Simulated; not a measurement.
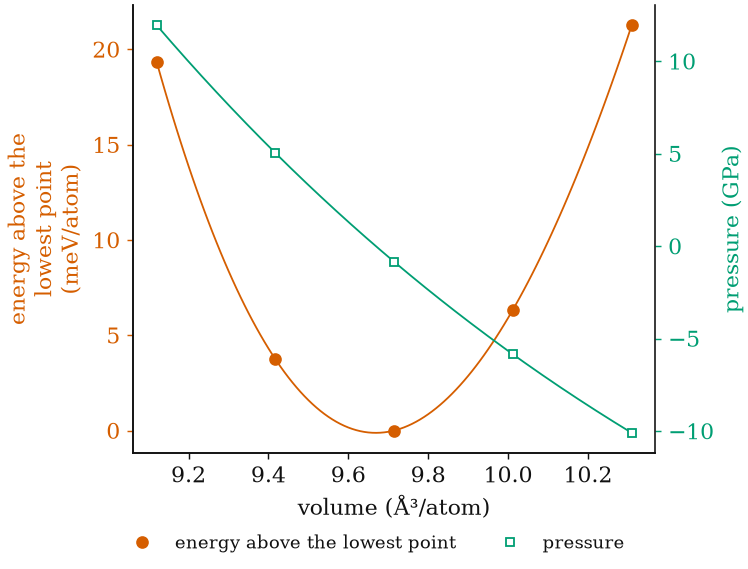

Figure. Energy above the lowest point and pressure against volume for SO₂, space group Fm-3m (No. 225) (one of a set of cubic test structures, which need not be the stable phase).

A third-order Birch–Murnaghan fit gives V0 = 9.67 Å³/atom, B0 = 181 GPa and B′ = 4.3. The energy above the lowest point is 19.3 meV/atom at volume 9.12 Å³/atom and 21.3 meV/atom at 10.31 Å³/atom; the lowest computed point is at volume 9.71 Å³/atom (0.0 meV/atom). The pressure falls from 11.9 GPa at volume 9.12 Å³/atom to −10.1 GPa at 10.31 Å³/atom, and changes sign near 9.67 Å³/atom.

Computed with a development build: equation of state of a cubic crystal from periodic Kohn-Sham density functional theory without spin, third-order Birch-Murnaghan fit to the free energies; pressure corrected for the finite basis. Level: r2SCAN.

```tsv
setting	value
structure type	fluorite
atoms in cell	3
space group number	225
lattice centring	face-centred primitive
k mesh	12×12×12
occupation method	Fermi–Dirac
occupation width	0.1 eV
wave cutoff	500 eV
datasets	soft-1 PAW
density tolerance	1e-07 eV
bands	13
density cutoff ratio	4
search for lower states	default
```

Note: cubic model structure, not the ambient form.

Input of one of the runs behind the figure:
```
crystal:
  lattice:
    - [0.0, 2.442544920069, 2.442544920069]
    - [2.442544920069, 0.0, 2.442544920069]
    - [2.442544920069, 2.442544920069, 0.0]
  atoms:
    - { symbol: S, position: [0, 0, 0] }
    - { symbol: O, position: [0.25, 0.25, 0.25] }
    - { symbol: O, position: [0.75, 0.75, 0.75] }
kpoints:
  mp_grid: { grid: [12, 12, 12] }
hamiltonian:
  xc: r2scan
  pseudopotentials: { kind: paw }
scf:
  occupations: { method: fermi_dirac, width: 0.1 }
output:
  forces: true
  stress: true
```

Launched with:
```bash
dft run input.yaml --threads 1
```
